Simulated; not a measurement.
## Single-point calculation of ZrSe2

System: ZrSe2 (6 atoms in the cell).
Method: DFT, PBE, dispersion d3bj, plane waves, PAW, no spin polarisation.

The structure was made by a generator, so it may or may not be a known phase.

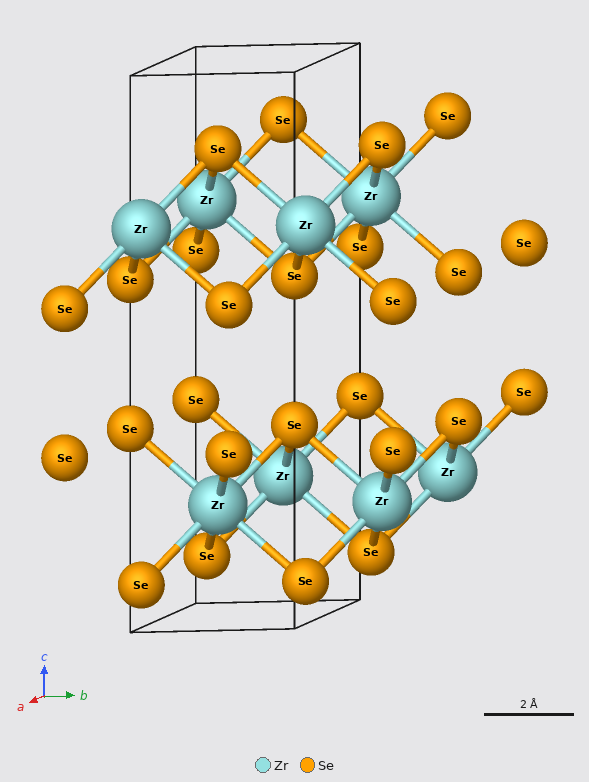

**Figure 1.** The structure (ball-and-stick view of the cell of the calculation, repeated 2 × 2 × 1, seen slightly off an axis). An atom can appear more than once, as a periodic image.

Input
```yaml
crystal:
  lattice:
    - [3.7440859871, 2.7e-09, 0.0]
    - [-1.8720429959, 3.2424735775, 0.0]
    - [0.0, 0.0, 12.8442386222]
  atoms:
    - { symbol: Zr, position: [0.6666666667, 0.3333333333, 0.7578237142] }
    - { symbol: Zr, position: [0.3333333333, 0.6666666667, 0.2421762858] }
    - { symbol: Se, position: [0.3333333333, 0.6666666667, 0.8820475255] }
    - { symbol: Se, position: [0.0, 0.0, 0.6339346748] }
    - { symbol: Se, position: [0.6666666667, 0.3333333333, 0.1179524745] }
    - { symbol: Se, position: [0.0, 0.0, 0.3660653252] }
basis:
  ecutwfc: 420
kpoints:
  mp_grid: { grid: [12, 12, 4] }
hamiltonian:
  xc: pbe
  dispersion: d3bj
scf:
  occupations: { method: tetrahedron }
output:
  forces: true
  eigenvalues: true
  stress: true
```

Run on 1 thread of Intel Xeon @ 2.50GHz (Skylake/Cascade Lake), 189 GiB of memory available, shared host.

Run as:
```bash
dft run input.yaml --threads 1 --pin off --max-ram 2560MiB --backend cpu --events-out ev --progress --plain --runs-dir out
```

What the program printed
```
Warning: output.forces, output.stress, relax.cell or npt_langevin: where a Kohn–Sham band that disperses or a degenerate level is filled in part under the method tetrahedron, the forces or the stress that this run publishes need not agree with its energy (scf.occupations.method in the input reference, under Limitations); prefer a smearing scheme for the forces or the stress
Engine: dft, x86_64-unknown-linux-gnu
Pseudopotentials: kind: paw
Pseudopotential: Zr, paw, valence charge 12, recommended cutoff 420 eV (normal), Zr.paw
Pseudopotential: Se, paw, valence charge 16, recommended cutoff 420 eV (normal), Se.paw
Functional definition: PBE
  parameter kappa = 0.804
  parameter beta = 0.06672455060314922
  exchange = pbe_x(kappa = kappa, mu = beta*pi^2/3)
  correlation = pbe_c(beta = beta)
Crystal: 6 atoms, lattice volume = 155.930 Å³
Basis set: ecut = 420 eV, 3067 PW (Γ), exchange–correlation on 54×54×180 points (8 copies of the dense FFT grid, shifted against one another)
Bands: 53, of which v1, the nominal top of the filled ones, is band 44 counted from 1 (43 counted from 0)
Symmetry: 12 space group operations
Space group: P-3m1 (ITA 164), of the structure as read, at distance tolerance 5.4e-5 Å
k-points: 69 of 576
Non-local potential: Zr, projectors of the file, l = 0: 3, l = 1: 2, l = 2: 2, l = 3: 2
Non-local potential: Se, projectors of the file, l = 0: 2, l = 1: 2, l = 2: 3, l = 3: 1
PAW form: soft (Blöchl's): semilocal exchange-correlation on the pseudo side does not see the compensation charge
PAW one-centre angular grid: Zr, 590 points (default); XC on 64 Gauss nodes
PAW one-centre angular grid: Se, 590 points (default); XC on 64 Gauss nodes
Initial density: superposition of atomic densities (neutral atoms: chi_scale 0, normalization atom), corrected by the library's trained network
Initial wavefunctions: pseudopotential atomic-orbital guess
Functional: x = pbe(κ = 0.804, μ = 0.2195149727645171), c = pbe(β = 0.06672455060314922)
SCF iter   1: F=—  HF=-30254.273353 eV  |F-HF|=—  |Δ(HF+E_count)|=         —  Δρ=1.32e-3  dr2=4.88e-3  ethr=1.77e-3  ⟨swp⟩=6.1  Hψ=13163  notcnv=0
preconditioner: auto → Resta (q_TF=auto, 2.480 Å⁻¹)  ε∞=5.7  [insulator: Δε(μ)=0.096 eV  Ē_g=7.727 eV  n_scr=52 (ndim 8)  ℏωp=16.8 eV  f_vac=0.096  ε∞_Penn≈5.7]
SCF iter   2: F=—  HF=-30254.272757 eV  |F-HF|=—  |Δ(HF+E_count)|=   5.96e-4  Δρ=6.86e-4  dr2=4.32e-4  ethr=5.54e-6  ⟨swp⟩=2.9  Hψ=7782  notcnv=0  defer=206
SCF iter   3: F=—  HF=-30254.273053 eV  |F-HF|=—  |Δ(HF+E_count)|=   2.97e-4  Δρ=3.28e-4  dr2=1.45e-4  ethr=4.91e-7  ⟨swp⟩=2.1  Hψ=4864  notcnv=0  defer=206
SCF iter   4: F=—  HF=-30254.273211 eV  |F-HF|=—  |Δ(HF+E_count)|=   1.58e-4  Δρ=6.32e-5  dr2=1.30e-5  ethr=1.64e-7  ⟨swp⟩=2.3  Hψ=4995  notcnv=0  defer=206
SCF iter   5: F=—  HF=-30254.273208 eV  |F-HF|=—  |Δ(HF+E_count)|=   3.15e-6  Δρ=3.37e-5  dr2=4.47e-6  ethr=1.48e-8  ⟨swp⟩=2.2  Hψ=6780  notcnv=0  defer=206
SCF iter   6: F=—  HF=-30254.273213 eV  |F-HF|=—  |Δ(HF+E_count)|=   5.17e-6  Δρ=1.72e-5  dr2=1.62e-6  ethr=5.08e-9  ⟨swp⟩=2.3  Hψ=4972  notcnv=0  defer=206
SCF iter   7: F=-30254.273214 eV  HF=-30254.273214 eV  |F-HF|=1.17e-7  |Δ(HF+E_count)|=   4.78e-7  Δρ=6.15e-6  dr2=8.15e-8  ethr=1.14e-10  ⟨swp⟩=5.4  Hψ=17344  notcnv=0
SCF 1 converged in 7 iterations: F = -30254.273214 eV  dr2 = 8.15e-8
  greatest PAW one-centre occupation: 1.000 electrons in one spin orbital (limit 2), on the Se atom at site 5 (counted from 0), in its partial waves of l = 2
SCF converged after 7 iterations
Stability not checked: this state was not tested for a lower state beside it, because cold or Methfessel-Paxton smearing, or corrected tetrahedra, fill the levels in a way that the test cannot read (fill_not_monotonic; see scf.lower_state_search)
Free energy (F): -30254.273214 eV
Harris-Foulkes:  -30254.273214 eV  (|F-HF|=1.17e-7)
Internal energy: -30254.273214 eV  (E = F + TS)
E sigma→0 (E₀):  -30254.273214 eV
Fermi energy:    8.665238 eV
--- Per-component energies (eV) ---
  E_band       = -1804.877322
  E_kinetic    = 1142.058782
  E_local      = -12082.096462  (includes V_loc(G=0)·N_el)
  E_nonlocal   = -2228.116180
  E_hartree    = 5710.979243
  E_xc         = -743.055520
  E_vxc        = -778.192774  (∫ρ·V_xc dr)
  E_paw        = -13550.483629  (= ΣΔE_a)
  E_vpaw       = 719.503850  (= ΣTr[D̂ρ^β])
  E_aug_tail   = -0.002319  (compensation charges beyond the density's cutoff)
  E_ewald      = -8501.295392
  E_disp       = -2.261736  (pairwise vdW)
  E_smearing   = -0.000000  (= −TS)
  E_closure    = 0.000000  (closes the sum)
  Σ components = -30254.273214   (vs F -30254.273214, Δ=0.00e0)
--- Forces (eV/Å), atoms counted from 1 ---
  atom   1  Zr    -0.00000000    -0.00000000    -0.00268450
  atom   2  Zr     0.00000000     0.00000000     0.00268450
  atom   3  Se     0.00000000    -0.00000000    -0.00508110
  atom   4  Se     0.00000000     0.00000000    -0.00137631
  atom   5  Se     0.00000000     0.00000000     0.00508110
  atom   6  Se    -0.00000000    -0.00000000     0.00137631
  max |Σ_I F_I| component: 4.34e-18 eV/Å
--- Stress (GPa, compression-positive) ---
       -0.009731      -0.000000      -0.000000
        0.000000      -0.009731       0.000000
       -0.000000       0.000000       0.019833
  P = ⅓ Tr σ = 0.0001 GPa (0.001 kbar)
--- Band table (eV; the first three rows and the last of 69) ---
  k-point 0: bands = ["-40.8045", "-40.8045", "-38.3224", "-38.3224", "-38.3222", "-38.3222", "-38.3194", "-38.3184", "-38.3107", "-38.3107", "-38.3107", "-38.3107", "-38.2896", "-38.2896", "-38.2896", "-38.2896", "-38.2844", "-38.2843", "-38.2814", "-38.2814", "-38.2812", "-38.2812", "-18.8607", "-18.8604", "-18.7402", "-18.7402", "-18.7402", "-18.7402", "-4.6391", "-4.3863", "-3.8036", "-3.4445", "3.8222", "4.9239", "6.0649", "6.0649", "6.0718", "6.0718", "6.3954", "8.4717", "8.5594", "8.5594", "8.5738", "8.5738", "9.7006", "9.7006", "9.7136", "9.7136", "10.0041", "10.5067", "13.0303", "13.0303", "13.0960"]
  k-point 1: bands = ["-40.8045", "-40.8045", "-38.3224", "-38.3224", "-38.3222", "-38.3222", "-38.3194", "-38.3184", "-38.3107", "-38.3107", "-38.3107", "-38.3107", "-38.2896", "-38.2896", "-38.2895", "-38.2895", "-38.2844", "-38.2843", "-38.2814", "-38.2814", "-38.2812", "-38.2812", "-18.8607", "-18.8605", "-18.7402", "-18.7402", "-18.7402", "-18.7402", "-4.6131", "-4.4361", "-3.7403", "-3.4849", "3.9312", "4.6659", "6.0471", "6.0471", "6.0902", "6.0902", "6.7491", "8.1361", "8.4987", "8.4987", "8.6361", "8.6361", "9.7001", "9.7001", "9.7129", "9.7129", "10.1413", "10.4972", "12.9734", "12.9734", "13.1526"]
  k-point 2: bands = ["-40.8045", "-40.8045", "-38.3224", "-38.3224", "-38.3222", "-38.3222", "-38.3194", "-38.3184", "-38.3107", "-38.3107", "-38.3107", "-38.3107", "-38.2896", "-38.2896", "-38.2895", "-38.2895", "-38.2844", "-38.2843", "-38.2814", "-38.2814", "-38.2812", "-38.2812", "-18.8606", "-18.8605", "-18.7402", "-18.7402", "-18.7402", "-18.7402", "-4.5601", "-4.5100", "-3.6441", "-3.5612", "4.1923", "4.2918", "6.0387", "6.0387", "6.0994", "6.0994", "7.3762", "7.5163", "8.4713", "8.4713", "8.6652", "8.6652", "9.6997", "9.6997", "9.7123", "9.7123", "10.2584", "10.4821", "12.9405", "12.9405", "13.1852"]
  k-point 68: bands = ["-40.7910", "-40.7910", "-38.3224", "-38.3224", "-38.3210", "-38.3210", "-38.3190", "-38.3179", "-38.3103", "-38.3103", "-38.3102", "-38.3102", "-38.2898", "-38.2895", "-38.2880", "-38.2880", "-38.2839", "-38.2839", "-38.2810", "-38.2809", "-38.2809", "-38.2808", "-18.8828", "-18.8827", "-18.8824", "-18.8824", "-18.8031", "-18.8031", "-3.5295", "-3.3958", "-3.3958", "-3.3245", "4.8576", "4.8966", "4.8966", "5.0891", "5.0891", "5.1641", "5.7975", "6.0613", "6.0613", "6.8085", "6.8085", "6.8500", "10.5122", "10.5122", "10.9609", "11.0041", "11.0041", "11.0257", "12.8511", "13.0111", "13.0111"]
```

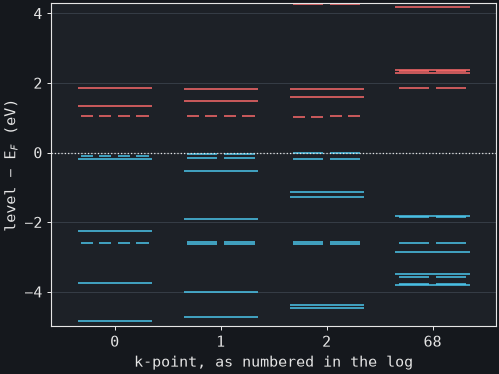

**Figure 2.** Kohn–Sham levels near the Fermi level (dotted) at the few k-points that the log prints; levels within 0.02 eV of each other stand side by side. Among these points the highest filled and lowest empty levels are 1.03 eV apart; the gap on the full mesh, 0.08 eV, has an edge at a point that isn't printed.

Results in brief

- outcome: converged
- space group (tolerance 0.01 Å): P-3m1 (164)
- electrons treated: 88
- free energy: −30254.2732 eV
- Fermi energy: 8.665 eV
- gap on the k-point mesh: 0.08 eV
- pressure: 0.00 GPa
- largest force (length of the vector): 0.005 eV/Å
- wall time: 58 s
- peak memory: 0.67 GiB

Remarks

Settings chosen away from the usual ones: scf.occupations.width removed; scf.occupations.method set to tetrahedron (from gaussian).
